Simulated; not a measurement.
## What a change does: band-structure calculation on Li2S

System: Li2S (Fm-3m, 3 atoms in the cell).
Method of run A: DFT, PBEsol, PAW with the program's default frozen-core files, scalar-relativistic, no spin polarisation.

Text and figures count atoms from 1; the logs count them from 0 in places.

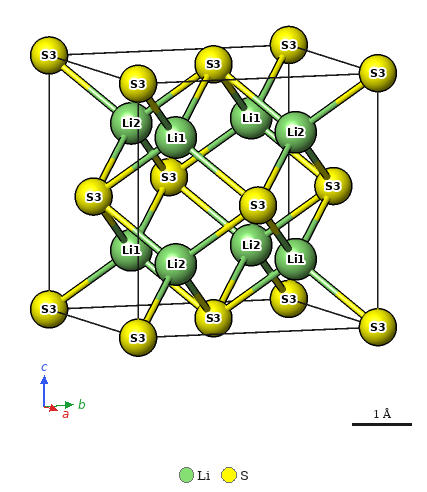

Fig. 1: The input geometry (ball-and-stick view of the cell 4 times as large as that of the calculation, set on its symmetry axes, seen slightly off an axis; atoms are numbered from 1 in the order of the input). An atom can appear more than once, as a periodic image. Near neighbours in the periodic cell (some may lie outside the picture): Li has 4 S at 1.89 Å; S has 8 Li at 1.89 Å.

Input file, run A:
```yaml
crystal:
  lattice:
    - [0.0, 2.1797671804, 2.1797671804]
    - [2.1797671804, 0.0, 2.1797671804]
    - [2.1797671804, 2.1797671804, 0.0]
  atoms:
    - { symbol: Li, position: [0.25, 0.25, 0.25] }
    - { symbol: Li, position: [0.75, 0.75, 0.75] }
    - { symbol: S, position: [0.0, 0.0, 0.0] }
kpoints:
  mp_grid: { grid: [9, 9, 9] }
  band_path:
    path:
      - [0.0, 0.0, 0.0]
      - [0.5, 0.0, 0.5]
      - [0.625, 0.25, 0.625]
      - [0.375, 0.375, 0.75]
      - [0.0, 0.0, 0.0]
      - [0.5, 0.5, 0.5]
      - [0.5, 0.25, 0.75]
      - [0.5, 0.0, 0.5]
    npoints: 6
scf:
  occupations: { method: fermi_dirac, width: 0.03 }
hamiltonian:
  xc: pbesol
  pseudopotentials: { kind: paw }
output:
  forces: true
  stress: true
  eigenvalues: true
  populations: true
```

Launched with:
```bash
dft run input.yaml --threads 1 --pin off --max-ram 3072MiB --backend cpu --events-out ev --progress --plain --runs-dir out
```

Hardware: 1 thread of Arm Neoverse V2, 24 GiB of memory available, shared host.

Output, shortened to warnings, some set-up lines, iterations and results (run A):
```
Basis set: ecut = 420 eV, 411 PW (Γ), exchange–correlation on 48×48×48 points (8 copies of the dense FFT grid, shifted against one another)
Symmetry: 48 space group operations
k-points: 35 of 729
Initial density: superposition of atomic densities (neutral atoms: chi_scale 0, normalization atom), corrected by the library's trained network
[...]
SCF iter   1: F=—  HF=-1289.044979 eV  |F-HF|=—  |Δ(HF+E_count)|=         —  Δρ=1.11e-2  dr2=2.42e-2  ethr=1.77e-3  ⟨swp⟩=5.7  Hψ=2379  notcnv=0
SCF iter   2: F=—  HF=-1289.032399 eV  |F-HF|=—  |Δ(HF+E_count)|=   1.26e-2  Δρ=3.71e-3  dr2=1.53e-3  ethr=2.02e-4  ⟨swp⟩=2.5  Hψ=833  notcnv=0
SCF iter   3: F=—  HF=-1289.032341 eV  |F-HF|=—  |Δ(HF+E_count)|=   5.85e-5  Δρ=9.52e-4  dr2=1.00e-4  ethr=1.27e-5  ⟨swp⟩=2.0  Hψ=560  notcnv=0
SCF iter   4: F=—  HF=-1289.032386 eV  |F-HF|=—  |Δ(HF+E_count)|=   4.47e-5  Δρ=7.67e-5  dr2=6.40e-7  ethr=8.33e-7  ⟨swp⟩=1.0  Hψ=350  notcnv=0
SCF iter   5: F=—  HF=-1289.032398 eV  |F-HF|=—  |Δ(HF+E_count)|=   1.22e-5  Δρ=8.34e-6  dr2=4.23e-9  ethr=5.33e-9  ⟨swp⟩=2.8  Hψ=592  notcnv=0
SCF iter   6: F=-1289.032398 eV  HF=-1289.032398 eV  |F-HF|=2.86e-11  |Δ(HF+E_count)|=   3.28e-9  Δρ=5.62e-7  dr2=4.40e-11  ethr=3.52e-11  ⟨swp⟩=1.0  Hψ=1091  notcnv=0
SCF 1 converged in 6 iterations: F = -1289.032398 eV  dr2 = 4.40e-11
NSCF: frozen V_eff on 43 k-points
SCF converged after 6 iterations
Free energy (F): -1289.032398 eV
Harris-Foulkes:  -1289.032398 eV  (|F-HF|=2.86e-11)
Internal energy: -1289.032398 eV  (E = F + TS)
E sigma→0 (E₀):  -1289.032398 eV
Fermi energy:    12.196137 eV
--- Per-component energies (eV) ---
  E_band       = -86.630061
  E_kinetic    = 181.834202
  E_local      = -219.008172  (includes V_loc(G=0)·N_el)
  E_nonlocal   = -33.161094
  E_hartree    = 71.531680
  E_xc         = -128.805530
  E_vxc        = -129.948498  (∫ρ·V_xc dr)
  E_paw        = -624.847927  (= ΣΔE_a)
  E_vpaw       = -29.409863  (= ΣTr[D̂ρ^β])
  E_aug_tail   = 0.000028  (compensation charges beyond the density's cutoff)
  E_ewald      = -536.637533
  E_core_change = 0.061949  (= ΣΔE_core)
  E_smearing   = -0.000000  (= −TS)
  E_closure    = -0.000000  (closes the sum)
  Σ components = -1289.032398   (vs F -1289.032398, Δ=0.00e0)
--- Forces (eV/Å), atoms counted from 1 ---
  atom   1  Li    -0.00000000     0.00000000     0.00000000
  atom   2  Li    -0.00000000    -0.00000000     0.00000000
  atom   3  S     -0.00000000    -0.00000000    -0.00000000
  max |Σ_I F_I| component: 5.55e-17 eV/Å
--- Stress (GPa, compression-positive) ---
      146.698323       0.000000       0.000000
        0.000000     146.698323       0.000000
        0.000000      -0.000000     146.698323
  P = ⅓ Tr σ = 146.6983 GPa (1466.983 kbar)
--- Löwdin populations: 3 sites ---
  site symbol       q [e]
     0     Li      2.2926
     1     Li      2.2926
     2      S      7.1972
  spilling = 0.018141 (of n_electrons = 12.000000)
```

The input of run B differs as follows (lines with − go, lines with + come):
```diff
+accuracy: medium
```

What does this change do to the results?

The energy doesn't change within 0.01 meV per atom. The number of SCF iterations is the same.

Output, shortened to warnings, some set-up lines, iterations and results (run B):
```
Basis set: ecut = 420 eV, 411 PW (Γ), exchange–correlation on 48×48×48 points (8 copies of the dense FFT grid, shifted against one another)
Symmetry: 48 space group operations
k-points: 35 of 729
Initial density: superposition of atomic densities (neutral atoms: chi_scale 0, normalization atom), corrected by the library's trained network
[...]
SCF iter   1: F=—  HF=-1289.044979 eV  |F-HF|=—  |Δ(HF+E_count)|=         —  Δρ=1.11e-2  dr2=2.42e-2  ethr=1.77e-3  ⟨swp⟩=5.7  Hψ=2379  notcnv=0
SCF iter   2: F=—  HF=-1289.032399 eV  |F-HF|=—  |Δ(HF+E_count)|=   1.26e-2  Δρ=3.71e-3  dr2=1.53e-3  ethr=2.02e-4  ⟨swp⟩=2.5  Hψ=833  notcnv=0
SCF iter   3: F=—  HF=-1289.032341 eV  |F-HF|=—  |Δ(HF+E_count)|=   5.85e-5  Δρ=9.52e-4  dr2=1.00e-4  ethr=1.27e-5  ⟨swp⟩=2.0  Hψ=560  notcnv=0
SCF iter   4: F=—  HF=-1289.032386 eV  |F-HF|=—  |Δ(HF+E_count)|=   4.47e-5  Δρ=7.67e-5  dr2=6.40e-7  ethr=8.33e-7  ⟨swp⟩=1.0  Hψ=350  notcnv=0
SCF iter   5: F=—  HF=-1289.032398 eV  |F-HF|=—  |Δ(HF+E_count)|=   1.22e-5  Δρ=8.34e-6  dr2=4.23e-9  ethr=5.33e-9  ⟨swp⟩=2.8  Hψ=592  notcnv=0
SCF iter   6: F=-1289.032398 eV  HF=-1289.032398 eV  |F-HF|=2.86e-11  |Δ(HF+E_count)|=   3.28e-9  Δρ=5.62e-7  dr2=4.40e-11  ethr=3.52e-11  ⟨swp⟩=1.0  Hψ=1091  notcnv=0
SCF 1 converged in 6 iterations: F = -1289.032398 eV  dr2 = 4.40e-11
NSCF: frozen V_eff on 43 k-points
SCF converged after 6 iterations
Free energy (F): -1289.032398 eV
Harris-Foulkes:  -1289.032398 eV  (|F-HF|=2.86e-11)
Internal energy: -1289.032398 eV  (E = F + TS)
E sigma→0 (E₀):  -1289.032398 eV
Fermi energy:    12.196137 eV
--- Per-component energies (eV) ---
  E_band       = -86.630061
  E_kinetic    = 181.834202
  E_local      = -219.008172  (includes V_loc(G=0)·N_el)
  E_nonlocal   = -33.161094
  E_hartree    = 71.531680
  E_xc         = -128.805530
  E_vxc        = -129.948498  (∫ρ·V_xc dr)
  E_paw        = -624.847927  (= ΣΔE_a)
  E_vpaw       = -29.409863  (= ΣTr[D̂ρ^β])
  E_aug_tail   = 0.000028  (compensation charges beyond the density's cutoff)
  E_ewald      = -536.637533
  E_core_change = 0.061949  (= ΣΔE_core)
  E_smearing   = -0.000000  (= −TS)
  E_closure    = -0.000000  (closes the sum)
  Σ components = -1289.032398   (vs F -1289.032398, Δ=0.00e0)
--- Forces (eV/Å), atoms counted from 1 ---
  atom   1  Li    -0.00000000     0.00000000     0.00000000
  atom   2  Li    -0.00000000    -0.00000000     0.00000000
  atom   3  S     -0.00000000    -0.00000000    -0.00000000
  max |Σ_I F_I| component: 5.55e-17 eV/Å
--- Stress (GPa, compression-positive) ---
      146.698323       0.000000       0.000000
        0.000000     146.698323       0.000000
        0.000000      -0.000000     146.698323
  P = ⅓ Tr σ = 146.6983 GPa (1466.983 kbar)
--- Löwdin populations: 3 sites ---
  site symbol       q [e]
     0     Li      2.2926
     1     Li      2.2926
     2      S      7.1972
  spilling = 0.018141 (of n_electrons = 12.000000)
```

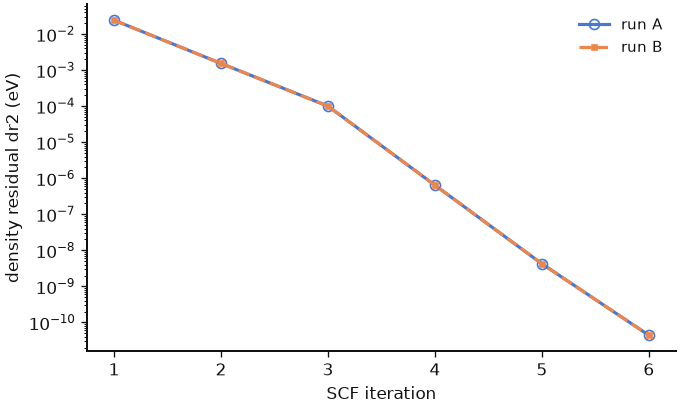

Fig. 2: Convergence of the two runs: density residual dr2 against the SCF iteration. Run A takes 6 iterations in all, and run B takes 6.

The two runs side by side:

| quantity | run A | run B |
| --- | --- | --- |
| outcome | converged | converged |
| free energy per atom (eV) | −429.6775 | −429.6775 |
| gap on the mesh (eV) | 1.53 | 1.53 |
| pressure (GPa) | 146.70 | 146.70 |
| largest force (eV/Å) | 0.000 | 0.000 |
| SCF iterations | 6 | 6 |
| irreducible k-points | 35 | 35 |
| plane waves at Γ | 411 | 411 |
| wall time (shared host) | 1 s | 1 s |

For both runs: The cell is under a pressure of 147 GPa at this level, so it is not at its volume of zero pressure.
